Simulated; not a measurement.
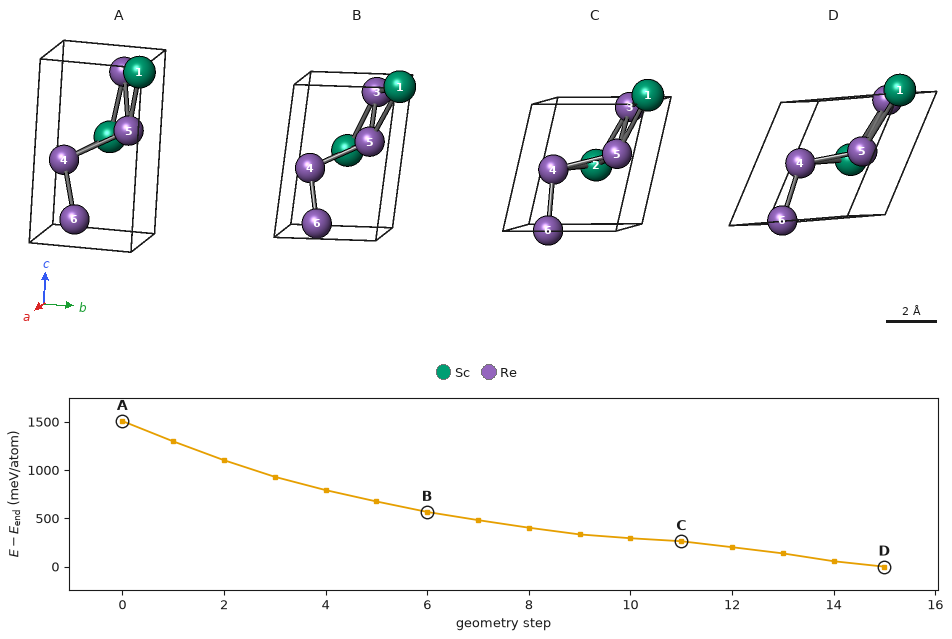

Frames of a relaxation of solid ScRe2 (built on the fluorite_225 type) (coarse preliminary run), marked on the history of the run. The picture is a ball-and-stick view of the cell of the calculation, reduced to other axes, seen slightly off an axis. Lengths and directions refer to the drawn axes.

The calculation used DFT PBE, scalar-relativistic, plane waves, PAW.

Input file:
```yaml
crystal:
  lattice:
    - [0.0135423388, 3.132333, 3.0320940647]
    - [3.0215507026, 3.090387108, 0.0554882308]
    - [-3.1203335864, 6.2240688691, -3.0050392725]
  atoms:
    - { symbol: Sc, position: [0.0001717401, -0.0038688244, -0.0243985536] }
    - { symbol: Sc, position: [0.524931786, 0.483669717, 0.5050566298] }
    - { symbol: Re, position: [0.3790815362, 0.3993827239, 0.8907107426] }
    - { symbol: Re, position: [0.898627473, 0.8498417086, 0.3857591236] }
    - { symbol: Re, position: [0.0941979966, 0.1246500787, 0.6251209802] }
    - { symbol: Re, position: [0.6029894682, 0.6463245961, 0.1177510773] }
basis:
  ecutwfc: 420
kpoints:
  mp_grid: { grid: [6, 6, 6] }
hamiltonian:
  xc: pbe
scf:
  occupations: { method: gaussian, width: 0.1 }
output:
  forces: true
  stress: true
  eigenvalues: true
relax:
  adjacent_minimum: "off"
  f_tol: 0.015
  max_steps: 120
  cell: { stress_tol: 0.15 }
```

Launched with:
```bash
dft run input.yaml --threads 1 --pin off --max-ram 2560MiB --backend cpu --events-out ev --progress --plain --runs-dir out
```

Question: Describe the path.

Answer: The run was cut off at its time limit before the relaxation converged, so the last structure is only a point on the way. After 15 geometry steps the energy has fallen by 1508 meV per atom. Largest force component: 3 eV/Å at the start, 0.85 eV/Å at the end. Pressure: 1.03 GPa at the start and 0.43 GPa at the end. Re4 moves most relative to the cell: 0.66 Å along [1 1 2]. By element the largest moves are Re 0.66 Å, Sc 0.30 Å. Cell: a 4.232 → 5.036 Å (+19.0 %), b 4.322 → 5.144 Å (+19.0 %), c 7.472 → 5.417 Å (−27.5 %), α 90.4° → 66.4°, β 105.4° → 93.0°, γ 118.7° → 128.7°. Volume −15.4 %. Among the contacts that change: Sc1–Re5 5.225 → 2.716 Å, Sc2–Re3 4.942 → 2.789 Å, Sc2–Re6 5.050 → 2.939 Å, Sc1–Re4 5.081 → 3.095 Å. New near contacts form: Re3–Re4 (4.29 → 2.70 Å), Re5–Re6 (4.23 → 2.68 Å), Sc1–Re4 (4.88 → 2.98 Å), Sc1–Re4 (5.08 → 3.10 Å). Near contacts open: Re3–Re5 (3.03 → 4.09 Å). The space group stays P1 (No. 1). The run took 19 min on 1 thread of Arm Neoverse V1, with other jobs on the host, peak memory 0.79 GiB. From step 0 to 6: Re4 moves most (0.65 Å), volume +5.0 %, energy −941 meV per atom. From step 6 to 11: Re6 moves most (0.47 Å), volume −11.6 %, energy −303 meV per atom. From step 11 to 15: Re4 moves most (0.40 Å), volume −8.9 %, energy −264 meV per atom.

| step | E − E(0), meV/atom | largest force component, eV/Å | pressure, GPa | volume, Å³/atom |
| --- | --- | --- | --- | --- |
| 0 | 0.00 | 3.0491 | 1.03 | 19.005 |
| 1 | -210.38 | 0.9053 | 4.29 | 18.533 |
| 2 | -405.48 | 0.9765 | 7.23 | 18.662 |
| 3 | -577.63 | 1.1256 | 10.48 | 18.850 |
| 4 | -715.13 | 0.5020 | 4.86 | 19.639 |
| 5 | -832.82 | 0.5047 | 3.98 | 19.820 |
| 6 | -941.45 | 0.7077 | 1.54 | 19.951 |
| 7 | -1025.95 | 0.9140 | -1.76 | 19.643 |
| 8 | -1104.61 | 1.1083 | -1.80 | 18.860 |
| 9 | -1174.15 | 1.2928 | 1.49 | 17.897 |
| 10 | -1213.70 | 1.1953 | 4.59 | 17.071 |
| 11 | -1244.69 | 0.4248 | -4.28 | 17.634 |
| 12 | -1306.41 | 0.5679 | -1.45 | 17.034 |
| 13 | -1370.57 | 0.5702 | 2.65 | 16.492 |
| 14 | -1451.86 | 1.0113 | 3.61 | 16.210 |
| 15 | -1508.20 | 0.8494 | 0.43 | 16.073 |
